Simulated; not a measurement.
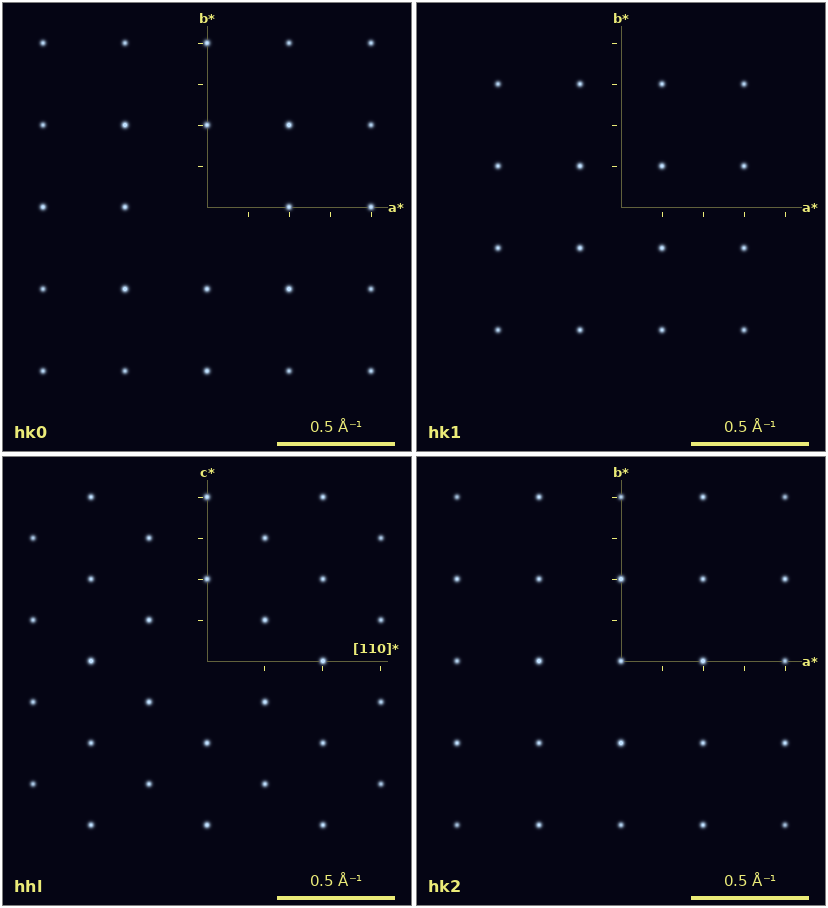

Four undistorted layers of reciprocal space, calculated for a single crystal (X-rays, kinematic |F|², B = 0.5 Å²). Tick marks count the reciprocal lattice steps of the conventional cell along each axis.

The compound is BiF3. Structure: the geometry relaxed with DFT PBEsol, scalar-relativistic, plane waves, PAW.

**Read the reciprocal cell and give the direct cell.**

a* = 0.176, b* = 0.176, c* = 0.176 Å⁻¹; the cell is cubic with a = 5.70 Å.

**List the systematic absences.**

Reflections are present only under these conditions. hkl: h + k = 2n, h + l = 2n; hk0: h = 2n, k = 2n; hhl: h + l = 2n; h00: h = 2n. The lattice is face-centred (F).

**Which space groups fit?**

The intensities have Laue symmetry m-3m (the hk0 layer shows 4mm, hk1 shows 4mm). With these conditions the candidates are F432 (No. 209), F-43m (No. 216), Fm-3m (No. 225). Diffraction geometry alone does not choose among them; the structure has Fm-3m.

Cost: the PBEsol elastic-constant run behind this (4 atoms in its input) took 38 s on 4 threads (processor not recorded). The command was `dft run input.yaml --threads 4 --pin off --max-ram 4096MiB --backend cpu --events-out ev --progress --plain --runs-dir out`. The program was a development build.
